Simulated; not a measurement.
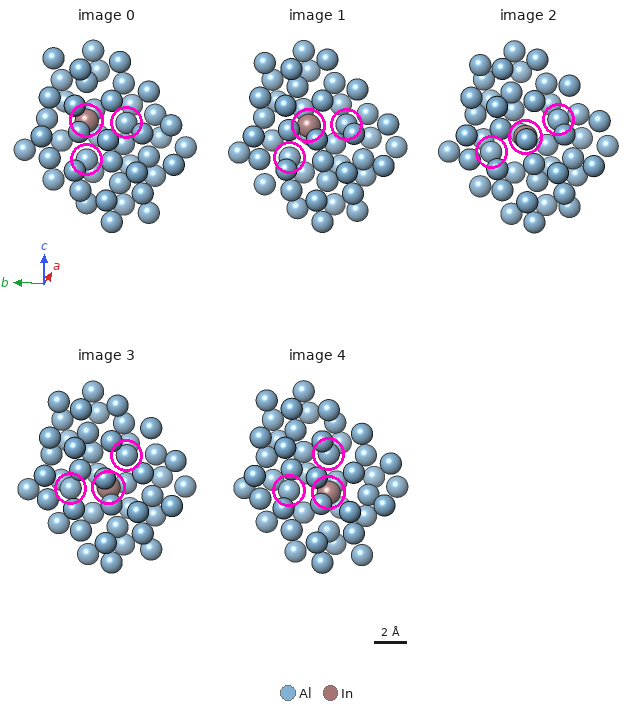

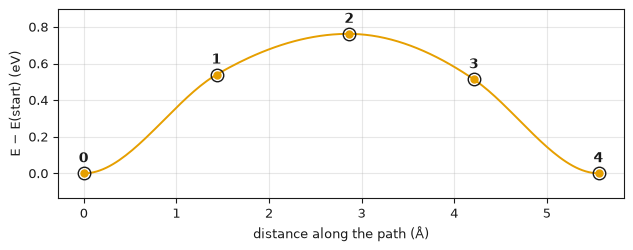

A search for the minimum-energy path of Al with an interstitial In (33 atoms in the cell) by the nudged elastic band. Images are numbered from 0 (start) to 4 (end). A spheres-only model of the atoms within 5.6 Å of the middle of the path, seen from a free direction. The atoms that move most are ringed.

All numbers below come from DFT PBE, scalar-relativistic, plane waves, PAW. Set-up: plane-wave cutoff 420 eV; k-point mesh 2 × 2 × 2; Gaussian smearing 0.05 eV; 3 movable images; climbing image; force threshold 0.03 eV/Å; iteration limit 80; starting path by straight interpolation.

Question: What happens along the path, and what is the barrier?

Answer: The In atom travels furthest, 2.86 Å from end to end, along [0 −1 −1], on a path that bends up to 0.30 Å away from the straight line. At the highest image its nearest neighbour (Al) is 2.50 Å away, against 2.59 Å at the start, and the surrounding atoms stand up to 0.93 Å off the mean of their end positions. The barrier is about 0.76 eV in both directions, with image 2 at the top; the ends have nearly the same energy. The band converged in 18 iterations. The largest component of the band force went from 13 to 0.0093 eV/Å. The climbing image converged on the top of the path. A check of its curvatures didn't confirm a first-order saddle.

Limits of the set-up: the k-point mesh may be coarse for a cell with partly filled bands; the periodic images lie only 8.1 Å apart, so the values are limited by the cell's size.

PAW datasets: the set soft_1.

Time and hardware: the PBE path search behind this (33 atoms in its input) took 27 min (wall time) on 2 threads of Arm Neoverse V1, with a peak memory of 2 GiB. Command: `dft run input.yaml --threads 2 --pin off --max-ram 5120MiB --backend cpu --events-out ev --progress --plain --runs-dir out`. The host was shared, so the time is rough. The program was a development build.
